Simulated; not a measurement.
## Run report: Ti, band-structure calculation

System: Ti (Im-3m, 1 atom in the cell).
Method: DFT, PBE, PAW with the program's default frozen-core files, scalar-relativistic, no spin polarisation.

It belongs to a series of runs on one base structure; here: volume scaled by 1, PAW files.

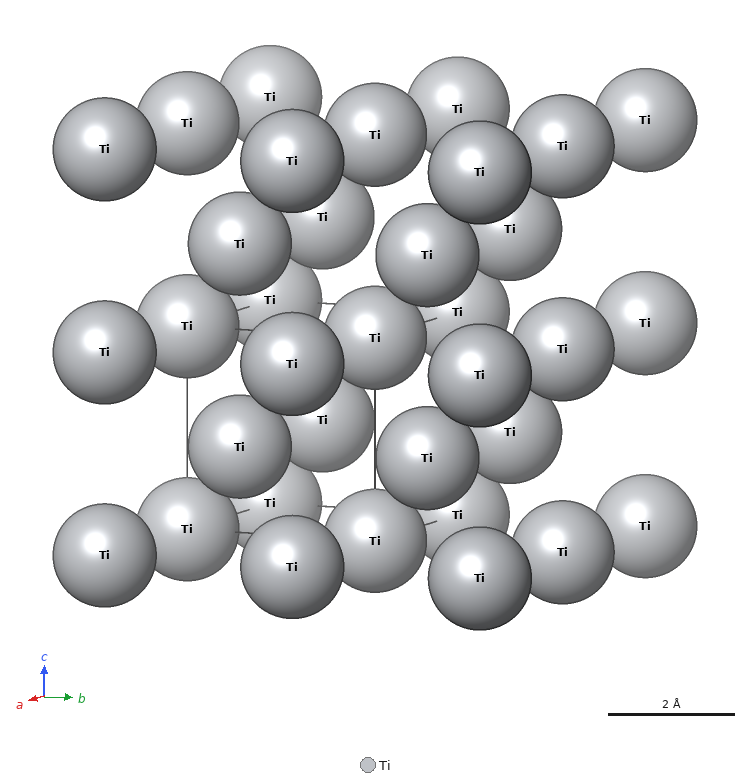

Fig. 1: The structure (spheres-only view of the cell 2 times as large as that of the calculation, set on its symmetry axes, repeated 2 × 2 × 2, seen slightly off an axis).

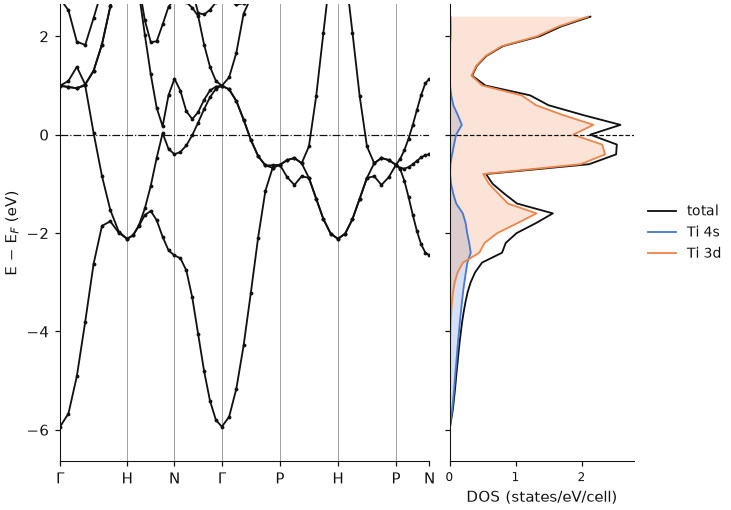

Fig. 2: Band structure along Γ–H–N–Γ–P–H–P–N and density of states (projected on Löwdin-orthogonalised atomic shells), with energies from the Fermi level. Bands cross the Fermi level: a metal at this level of theory.

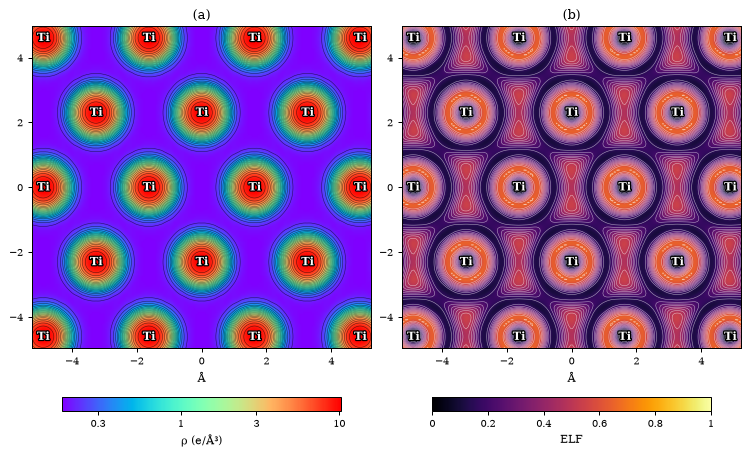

Fig. 3: (a) valence charge density (pseudo); (b) electron localisation function on the (011) plane of the conventional cell. Atoms in the plane: Ti. Ti–Ti (2.82 Å): ρ at the midpoint is about 0.19 e/Å³; the ELF is about 0.15 at the midpoint (no shared electron pair). Away from the nuclei the density in this plane falls to 0.18 e/Å³ at its lowest. The strong features right at Ti lie inside the PAW spheres (semicore, d or f shells) and say nothing about bonding. In a PAW calculation such maps are meaningful between the atoms, not at the nuclei.

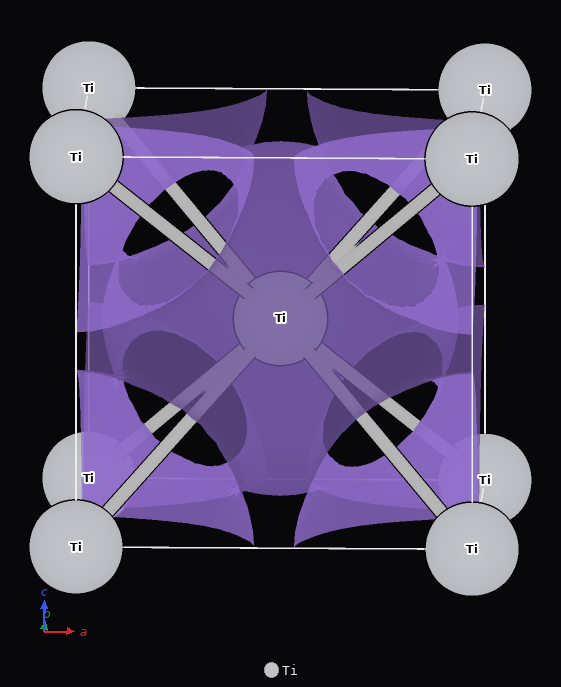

Fig. 4: Isosurface of the ELF at 0.4 (purple), seen at an oblique angle. Only the valence region is drawn (cores and ρ < 0.01 e/Å³ removed). Sticks mark near contacts. The outline is the cell set on symmetry axes. Profiles from the grid: Ti–Ti (2.82 Å): the ELF is about 0.20 at the midpoint; no localised pair between them.

The input that produced these results follows, with the program's output.

### Input
```yaml
crystal:
  lattice:
    - [-1.6298365613, 1.6298365613, 1.6298365613]
    - [1.6298365613, -1.6298365613, 1.6298365613]
    - [1.6298365613, 1.6298365613, -1.6298365613]
  atoms:
    - { symbol: Ti, position: [0.0, 0.0, 0.0] }
kpoints:
  mp_grid: { grid: [16, 16, 16] }
  band_path:
    path:
      - [0.0, 0.0, 0.0]
      - [0.5, -0.5, 0.5]
      - [0.0, 0.0, 0.5]
      - [0.0, 0.0, 0.0]
      - [0.25, 0.25, 0.25]
      - [0.5, -0.5, 0.5]
      - [0.25, 0.25, 0.25]
      - [0.0, 0.0, 0.5]
    npoints: 8
scf:
  occupations: { method: fermi_dirac, width: 0.1 }
hamiltonian:
  xc: pbe
  pseudopotentials: { kind: paw }
output:
  forces: true
  stress: true
  eigenvalues: true
  populations: true
  dos: { projected: true, de: 0.2, e_range: [-14, 8] }
  write_density: true
  write_potential: true
  elf: true
  volumetric_format: npy
```

Launched with:
```bash
dft run input.yaml --threads 1 --pin off --max-ram 2048MiB --backend cpu --events-out ev --progress --plain --runs-dir out
```

### Output
```
Engine: dft, x86_64-unknown-linux-gnu
Pseudopotentials: kind: paw
Pseudopotential: Ti, paw, valence charge 12, recommended cutoff 420 eV (normal), Ti.paw
Functional definition: PBE
  parameter kappa = 0.804
  parameter beta = 0.06672455060314922
  exchange = pbe_x(kappa = kappa, mu = beta*pi^2/3)
  correlation = pbe_c(beta = beta)
Crystal: 1 atoms, lattice volume = 17.318 Å³
Basis set: ecut = 420 eV, 321 PW (Γ), exchange–correlation on 40×40×40 points (8 copies of the dense FFT grid, shifted against one another)
Bands: 10, of which v1, the nominal top of the filled ones, is band 6 counted from 1 (5 counted from 0)
Symmetry: 48 space group operations
Space group: Im-3m (ITA 229), of the structure as read, at distance tolerance 2.6e-5 Å
k-points: 145 of 4096
Non-local potential: Ti, projectors of the file, l = 0: 3, l = 1: 2, l = 2: 3, l = 3: 1
PAW form: soft (Blöchl's): semilocal exchange-correlation on the pseudo side does not see the compensation charge
PAW one-centre angular grid: Ti, 590 points (default); XC on 64 Gauss nodes
Initial density: superposition of atomic densities (neutral atoms: chi_scale 0, normalization atom), corrected by the library's trained network
Initial wavefunctions: pseudopotential atomic-orbital guess
Functional: x = pbe(κ = 0.804, μ = 0.2195149727645171), c = pbe(β = 0.06672455060314922)
SCF iter   1: F=—  HF=-2499.594001 eV  |F-HF|=—  |Δ(HF+E_count)|=         —  Δρ=2.25e-3  dr2=7.93e-4  ethr=1.77e-3  ⟨swp⟩=4.4  Hψ=7655  notcnv=0
preconditioner: auto → none  [metal: Δε(μ)=0.030 eV  Ē_g=4.130 eV  σ=0.100 eV  W_gap=0.07  n_scr=0 (ndim 8)  ℏωp=17.8 eV  f_vac=0.000  D(μ)=2.33/eV (n_scr^D=42)]
SCF iter   2: F=—  HF=-2499.593756 eV  |F-HF|=—  |Δ(HF+E_count)|=   2.46e-4  Δρ=1.16e-3  dr2=1.13e-4  ethr=6.61e-6  ⟨swp⟩=2.0  Hψ=3368  notcnv=0
SCF iter   3: F=—  HF=-2499.593742 eV  |F-HF|=—  |Δ(HF+E_count)|=   1.31e-5  Δρ=4.88e-4  dr2=1.15e-5  ethr=9.44e-7  ⟨swp⟩=2.4  Hψ=2320  notcnv=0
SCF iter   4: F=—  HF=-2499.593761 eV  |F-HF|=—  |Δ(HF+E_count)|=   1.83e-5  Δρ=7.96e-5  dr2=4.32e-7  ethr=9.61e-8  ⟨swp⟩=2.3  Hψ=1926  notcnv=0
iter 5 did not close the SCF: its close was put off for the readings that it lacked (scf_convergence_deferred on its scf_iter line)
SCF iter   5: F=-2499.593761 eV  HF=-2499.593761 eV  |F-HF|=2.55e-9  |Δ(HF+E_count)|=   5.01e-7  Δρ=6.58e-6  dr2=6.25e-9  ethr=3.60e-9  ⟨swp⟩=2.0  Hψ=1762  notcnv=0
SCF iter   6: F=-2499.593761 eV  HF=-2499.593761 eV  |F-HF|=1.61e-10  |Δ(HF+E_count)|=  1.60e-10  Δρ=1.19e-6  dr2=2.71e-10  ethr=5.21e-11  ⟨swp⟩=3.7  Hψ=6550  notcnv=0
SCF 1 converged in 6 iterations: F = -2499.593761 eV  dr2 = 2.71e-10
  greatest PAW one-centre occupation: 0.999 electrons in one spin orbital (limit 2), on the Ti atom at site 0 (counted from 0), in its partial waves of l = 0
NSCF: frozen V_eff on 57 k-points
SCF converged after 6 iterations
Free energy (F): -2499.593761 eV
Harris-Foulkes:  -2499.593761 eV  (|F-HF|=1.61e-10)
Internal energy: -2499.516958 eV  (E = F + TS)
E sigma→0 (E₀):  -2499.555360 eV
Entropy (-TS):   -0.076803 eV (-76.803 meV/atom)
Fermi energy:    13.173718 eV
--- Per-component energies (eV) ---
  E_band       = -156.052655
  E_kinetic    = 272.744647
  E_local      = -811.818499  (includes V_loc(G=0)·N_el)
  E_nonlocal   = 8.424741
  E_hartree    = 333.854951
  E_xc         = -97.435466
  E_vxc        = -121.898654  (∫ρ·V_xc dr)
  E_paw        = -1047.789690  (= ΣΔE_a)
  E_vpaw       = -171.215466  (= ΣTr[D̂ρ^β])
  E_aug_tail   = 0.000121  (compensation charges beyond the density's cutoff)
  E_ewald      = -1157.497763
  E_smearing   = -0.076803  (= −TS)
  E_closure    = 0.000000  (closes the sum)
  Σ components = -2499.593761   (vs F -2499.593761, Δ=0.00e0)
--- Forces (eV/Å), atoms counted from 1 ---
  atom   1  Ti    -0.00000000     0.00000000    -0.00000000
  max |Σ_I F_I| component: 3.39e-32 eV/Å
--- Stress (GPa, compression-positive) ---
       -0.001011      -0.000000       0.000000
        0.000000      -0.001011       0.000000
        0.000000      -0.000000      -0.001011
  P = ⅓ Tr σ = -0.0010 GPa (-0.010 kbar)
--- Band table (eV; the first three rows and the last of 145) ---
  k-point 0: bands = ["-43.3069", "-19.1750", "-19.1750", "-19.1750", "7.2372", "14.1685", "14.1685", "14.1685", "15.9371", "15.9371"]
  k-point 1: bands = ["-43.3019", "-19.2021", "-19.1833", "-19.1751", "7.3712", "14.1068", "14.1515", "14.2662", "15.8648", "15.9408"]
  k-point 2: bands = ["-43.2875", "-19.2786", "-19.2069", "-19.1756", "7.7612", "13.9359", "14.0724", "14.5525", "15.7123", "15.9550"]
  k-point 144: bands = ["-43.0789", "-19.6432", "-19.6432", "-19.6432", "11.0561", "11.0561", "17.1176", "17.1176", "17.1176", "21.5625"]
--- Löwdin populations: 1 site ---
  site symbol       q [e]
     0     Ti     11.8719
  spilling = 0.010674 (of n_electrons = 12.000000)
```

### File dos.tsv
```
# E-E_F[eV]	g_bin_mean(E)[states/eV]	N(E)
# format = dft-dos/2
# fermi_ev = 13.173718
# fermi_mp_grid = 16 16 16
# fermi_mp_shift = 0 0 0
# tetrahedron_fermi_ev = 13.173807
# g_bin_mean(E): the states in a bin one row spacing wide, centred on E, divided by that spacing. States that the method places at a single energy (under output.dos.method: tetrahedron, those of a tetrahedron whose four corners have one energy) are counted whole in the row whose bin holds that energy (on the edge of two bins, in the lower row). The sum of g_bin_mean over a run of rows, times the row spacing, is the number of states from half a spacing under the first of them to half a spacing over the last (a plain sum, not the trapezoid rule).
-14.000000	0.000000e0	8.000000e0
-13.800000	0.000000e0	8.000000e0
-13.600000	0.000000e0	8.000000e0
-13.400000	0.000000e0	8.000000e0
-13.200000	0.000000e0	8.000000e0
-13.000000	0.000000e0	8.000000e0
-12.800000	0.000000e0	8.000000e0
-12.600000	0.000000e0	8.000000e0
-12.400000	0.000000e0	8.000000e0
-12.200000	0.000000e0	8.000000e0
-12.000000	0.000000e0	8.000000e0
-11.800000	0.000000e0	8.000000e0
-11.600000	0.000000e0	8.000000e0
-11.400000	0.000000e0	8.000000e0
-11.200000	0.000000e0	8.000000e0
-11.000000	0.000000e0	8.000000e0
-10.800000	0.000000e0	8.000000e0
-10.600000	0.000000e0	8.000000e0
-10.400000	0.000000e0	8.000000e0
-10.200000	0.000000e0	8.000000e0
-10.000000	0.000000e0	8.000000e0
-9.800000	0.000000e0	8.000000e0
-9.600000	0.000000e0	8.000000e0
-9.400000	0.000000e0	8.000000e0
-9.200000	0.000000e0	8.000000e0
-9.000000	0.000000e0	8.000000e0
-8.800000	0.000000e0	8.000000e0
-8.600000	0.000000e0	8.000000e0
-8.400000	0.000000e0	8.000000e0
-8.200000	0.000000e0	8.000000e0
-8.000000	0.000000e0	8.000000e0
-7.800000	0.000000e0	8.000000e0
-7.600000	0.000000e0	8.000000e0
-7.400000	0.000000e0	8.000000e0
-7.200000	0.000000e0	8.000000e0
-7.000000	0.000000e0	8.000000e0
-6.800000	0.000000e0	8.000000e0
-6.600000	0.000000e0	8.000000e0
-6.400000	0.000000e0	8.000000e0
-6.200000	0.000000e0	8.000000e0
-6.000000	1.652763e-4	8.000000e0
-5.800000	2.510053e-2	8.001705e0
-5.600000	4.977366e-2	8.009432e0
-5.400000	6.597604e-2	8.021281e0
-5.200000	8.176755e-2	8.035926e0
-5.000000	9.563906e-2	8.053821e0
-4.800000	1.089949e-1	8.074214e0
-4.600000	1.246531e-1	8.097559e0
-4.400000	1.386439e-1	8.123932e0
-4.200000	1.546179e-1	8.153168e0
-4.000000	1.728049e-1	8.185873e0
-3.800000	1.918712e-1	8.222314e0
-3.600000	2.148705e-1	8.262869e0
-3.400000	2.422722e-1	8.308465e0
-3.200000	2.745327e-1	8.359967e0
-3.000000	3.205951e-1	8.419021e0
-2.800000	3.871549e-1	8.489169e0
-2.600000	4.926934e-1	8.575600e0
-2.400000	7.954308e-1	8.702377e0
-2.200000	8.511511e-1	8.873227e0
-2.000000	1.016816e0	9.052604e0
-1.800000	1.305008e0	9.280007e0
-1.600000	1.564370e0	9.581137e0
-1.400000	1.022085e0	9.846003e0
-1.200000	8.301220e-1	1.002542e1
-1.000000	6.538618e-1	1.017870e1
-0.800000	5.522505e-1	1.028938e1
-0.600000	2.113339e0	1.052437e1
-0.400000	2.521871e0	1.100325e1
-0.200000	2.532528e0	1.153524e1
0.000000	2.130210e0	1.199982e1
0.200000	2.588029e0	1.244366e1
0.400000	2.019573e0	1.294478e1
0.600000	1.497224e0	1.328746e1
0.800000	1.219627e0	1.355508e1
1.000000	5.426410e-1	1.374545e1
1.200000	3.418502e-1	1.381207e1
1.400000	4.143073e-1	1.388813e1
1.600000	5.571332e-1	1.398232e1
1.800000	8.085266e-1	1.411355e1
2.000000	1.362052e0	1.433413e1
2.200000	1.688742e0	1.463657e1
2.400000	2.132720e0	1.501119e1
2.600000	2.400278e0	1.547838e1
2.800000	2.761036e0	1.599267e1
3.000000	2.942206e0	1.653397e1
3.200000	4.053862e0	1.741681e1
3.400000	1.776856e0	1.786045e1
3.600000	1.411316e0	1.817968e1
3.800000	1.224924e0	1.843024e1
4.000000	8.720654e-1	1.865916e1
4.200000	5.747590e-1	1.878671e1
4.400000	5.822230e-1	1.890598e1
4.600000	5.000305e-1	1.901128e1
4.800000	4.707425e-1	1.910842e1
5.000000	4.467195e-1	1.920015e1
5.200000	4.199205e-1	1.928669e1
5.400000	3.968004e-1	1.936835e1
5.600000	3.767274e-1	1.944556e1
5.800000	3.570694e-1	1.951918e1
6.000000	3.288307e-1	1.958775e1
6.200000	3.051820e-1	1.965104e1
6.400000	2.861179e-1	1.971006e1
6.600000	2.639097e-1	1.976535e1
6.800000	2.367722e-1	1.981542e1
7.000000	2.084371e-1	1.985989e1
7.200000	1.920194e-1	1.989953e1
7.400000	1.438766e-1	1.993361e1
7.600000	1.112318e-1	1.995894e1
7.800000	9.020686e-2	1.997973e1
8.000000	3.641547e-2	1.999187e1
```

### File populations.tsv
```
# site	symbol	l	j	q
# orbitals = lowdin
# n_electrons = 12.000000
# spilling = 0.010674
0	Ti	0_3S	-	1.923927
0	Ti	0_4S	-	0.910808
0	Ti	1_3P	-	5.987348
0	Ti	2_3D	-	3.049829
```

### File rho_z.tsv
```
# z_ang	rho[e/angstrom^3]
# format = dft-planar-average/11
# lattice	-1.629836561	1.629836561	1.629836561
# lattice	1.629836561	-1.629836561	1.629836561
# lattice	1.629836561	1.629836561	-1.629836561
# sites	1
# site	22	0.000000000	0.000000000	0.000000000
0.000000	1.495259e0
0.141148	1.439770e0
0.282296	1.279187e0
0.423444	1.038368e0
0.564592	7.674719e-1
0.705740	5.266799e-1
0.846888	3.566362e-1
0.988036	2.612246e-1
1.129184	2.171161e-1
1.270332	1.986056e-1
1.411480	1.932145e-1
1.552628	1.986056e-1
1.693776	2.171161e-1
1.834924	2.612246e-1
1.976072	3.566362e-1
2.117220	5.266799e-1
2.258368	7.674719e-1
2.399516	1.038368e0
2.540664	1.279187e0
2.681812	1.439770e0
```

### File v_z.tsv
```
# z_ang	v_es[eV]	v_tot[eV]
# format = dft-planar-average/11
# xc	pbe
# density_cutoff_ev	1680
# datasets	Ti=:simpson_from_first_knot:soft
# lattice	-1.629836561	1.629836561	1.629836561
# lattice	1.629836561	-1.629836561	1.629836561
# lattice	1.629836561	1.629836561	-1.629836561
# sites	1
# site	22	0.000000000	0.000000000	0.000000000
0.000000	7.537868e-1	-1.218559e1
0.141148	9.868677e-1	-1.188101e1
0.282296	1.682327e0	-1.095886e1
0.423444	2.828006e0	-9.434853e0
0.564592	4.389179e0	-7.361441e0
0.705740	6.270094e0	-4.858938e0
0.846888	8.290674e0	-2.196968e0
0.988036	1.019599e1	2.539790e-1
1.129184	1.168669e1	2.101132e0
1.270332	1.253192e1	3.078006e0
1.411480	1.277446e1	3.332461e0
1.552628	1.253192e1	3.078006e0
1.693776	1.168669e1	2.101132e0
1.834924	1.019599e1	2.539790e-1
1.976072	8.290674e0	-2.196968e0
2.117220	6.270094e0	-4.858938e0
2.258368	4.389179e0	-7.361441e0
2.399516	2.828006e0	-9.434853e0
2.540664	1.682327e0	-1.095886e1
2.681812	9.868677e-1	-1.188101e1
```

### Key numbers

```csv
quantity,value
outcome,converged
space group (tolerance 0.01 Å),Im-3m (229)
electrons treated,12
free energy,−2499.5938 eV
Fermi energy,13.174 eV
pressure,0.00 GPa
electronic character,metal
largest force (length of the vector),under 0.001 eV/Å
hardware,"1 thread of Intel Xeon (Granite Rapids), 64 GiB of memory available, shared host"
wall time,1.2 s
peak memory,0.35 GiB
```
